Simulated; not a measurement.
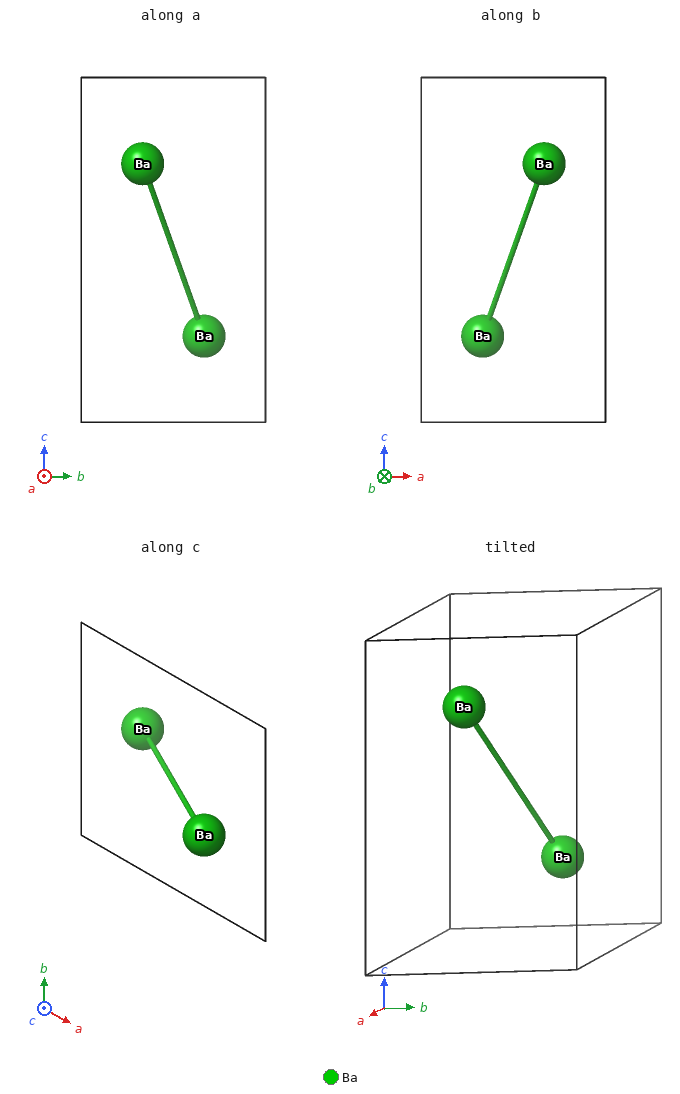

We look at a ball-and-stick model of the crystal along the a axis, along the b axis, along the c axis and slightly off an axis. The outline marks the conventional unit cell.

Lattice parameters: a = 4.2332 Å, b = 4.2332 Å, c = 6.8624 Å, α = 90.000°, β = 90.000°, γ = 120.000°.

> From the views, write a CIF with its space group and independent sites.

```cif
data_structure
_symmetry_space_group_name_H-M 'P 63/m m c'
_symmetry_Int_Tables_number 194
_cell_length_a 4.2332
_cell_length_b 4.2332
_cell_length_c 6.8624
_cell_angle_alpha 90.000
_cell_angle_beta 90.000
_cell_angle_gamma 120.000
_cell_volume 106.50
loop_
_atom_site_label
_atom_site_type_symbol
_atom_site_symmetry_multiplicity
_atom_site_Wyckoff_symbol
_atom_site_fract_x
_atom_site_fract_y
_atom_site_fract_z
_atom_site_occupancy
Ba1 Ba 2 c 0.3333 0.6667 0.2500 1
```

Provenance: a structure type filled with this element by a generator (whether the element takes this form wasn't checked). Earlier steps of the study may have refined or changed the cell and positions. It went into a calculation with the program.

The run behind this (2 atoms in its input) took 6.2 s of wall time on 2 threads of Arm Neoverse V2. The host was shared, and the program was a development build.
